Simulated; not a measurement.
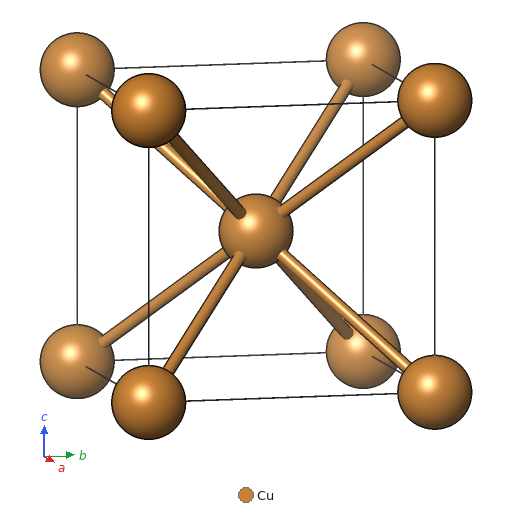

System: Cu, space group Im-3m (No. 229). The picture shows the conventional cell.

The given structure:
```xyz
1
Lattice="-1.4551 1.4551 1.4551 1.4551 -1.4551 1.4551 1.4551 1.4551 -1.4551" Properties=species:S:1:pos:R:3 pbc="T T T"
Cu    0.0000    0.0000    0.0000
```

Method: plane-wave DFT, scalar-relativistic PAW made under PBE with cores redone for the functional, no dispersion; the given relaxed cell is scaled uniformly, energy at zero smearing counts from the unscaled cell, pressure at the given Fermi-Dirac smearing is positive in compression. Level: revPBE, no spin polarisation.

wave cutoff 420 eV; smearing width 0.1 eV; k mesh 17×17×17.

V(given) is 12.32 Å³/atom.

What does the calculation give for the energy change per atom and pressure against V/V(given)? The V/V(given) takes the values 0.88, 0.92, 0.96, 1.00, 1.04, 1.08, 1.12.

A third-order Birch–Murnaghan fit gives V0 = 12.31 Å³/atom, B0 = 126 GPa and B′ = 5.2. The energy change per atom is 89.65 meV at V/V(given) 0.88 and 55.95 meV at 1.12; the lowest computed point is at V/V(given) 1.00 (0.00 meV). The pressure falls from 22.28 GPa at V/V(given) 0.88 to −10.69 GPa at 1.12, and changes sign near 1.00.

```json
{"V/V(given)": "0.88", "energy change per atom (meV)": "89.65", "pressure (GPa)": "22.28"}
{"V/V(given)": "0.92", "energy change per atom (meV)": "36.17", "pressure (GPa)": "12.97"}
{"V/V(given)": "0.96", "energy change per atom (meV)": "8.13", "pressure (GPa)": "5.68"}
{"V/V(given)": "1.00", "energy change per atom (meV)": "0.00", "pressure (GPa)": "-0.03"}
{"V/V(given)": "1.04", "energy change per atom (meV)": "7.41", "pressure (GPa)": "-4.49"}
{"V/V(given)": "1.08", "energy change per atom (meV)": "26.96", "pressure (GPa)": "-7.98"}
{"V/V(given)": "1.12", "energy change per atom (meV)": "55.95", "pressure (GPa)": "-10.69"}
```

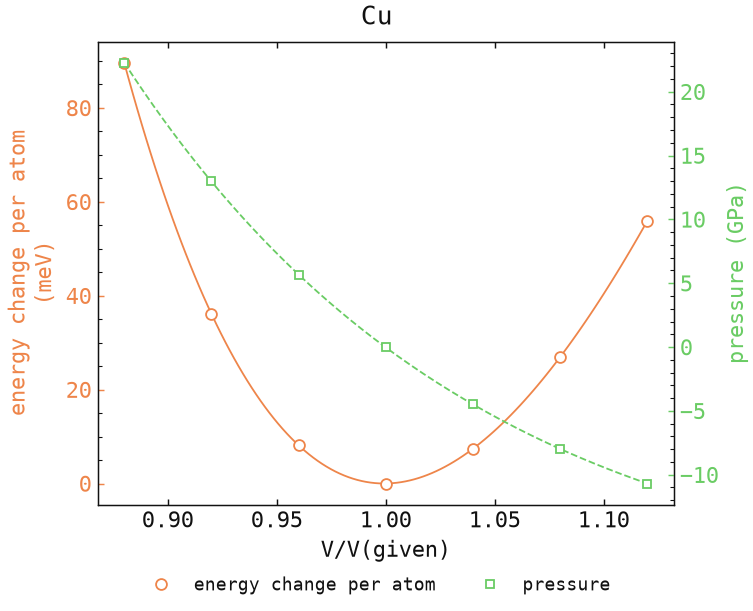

Timing: 7 timed runs behind this (revPBE equation of state) needed 0.94 to 1.6 s of wall time each (median 1 s), on 2 threads (processor not recorded). The program was a development build.
